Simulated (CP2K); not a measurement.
# Si: what the fields show

```
Si
1.0
     2.39932    0.00000    0.00000
     0.00000    2.41794    0.00000
     0.00000    0.00000   23.80000
Si
1
Direct
  0.50000 0.50000 0.29412
```

These are results of Kohn-Sham DFT of a periodic cell, PBE, GTH-PBE with UZH-TZVP basis (CP2K 2026.2), not measurements.

In a pseudopotential calculation such maps are meaningful between the atoms, not at the nuclei.

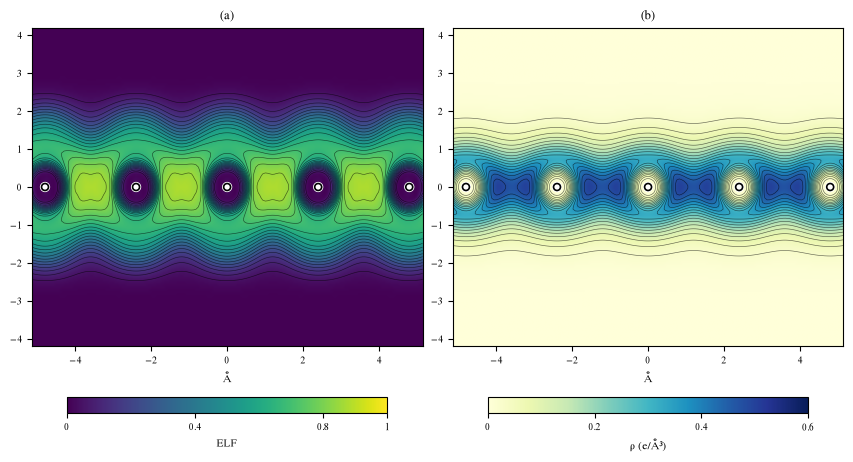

Figure 1. (a) ELF; (b) valence pseudo-density on the (010) plane of the calculation cell, a cut from vacuum to vacuum. Circles mark the nuclei in the plane (Si).

Q: What does the map show?

A:
- Atoms in the plane: Si.
- Si–Si (2.40 Å): the density is about 0.47 e/Å³ at the midpoint; the ELF peaks at about 0.90 between the atoms: localised, covalent bonding.
- The density dies away to nearly zero in the vacuum.

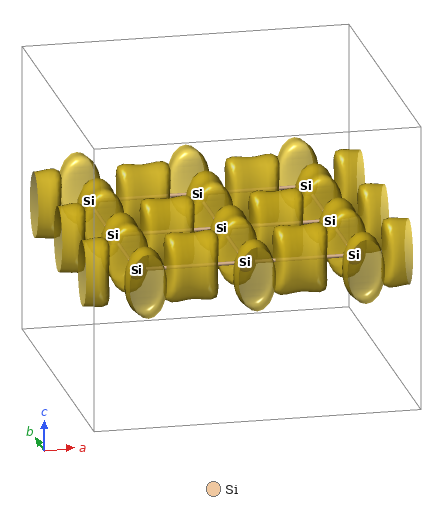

Figure 2. Isosurface of the electron localisation function at 0.75 (yellow), seen at an oblique angle. Core shells and regions of very low density are left out. Sticks mark near contacts.

Q: Where are the electrons localised?

A: The surface consists of two regions between bonded Si–Si atoms (shared pairs), counted in one cell of 1 atoms. Counts are for one cell; the picture repeats the cell along the surface.

Timing: the CP2K run behind this took 7.3 s of wall time on 2 threads of Arm Neoverse V2. Command: `OMP_NUM_THREADS=2 cp2k.psmp -i si_workfunction.inp -o si_workfunction.out`. The host was shared, so the time is rough.
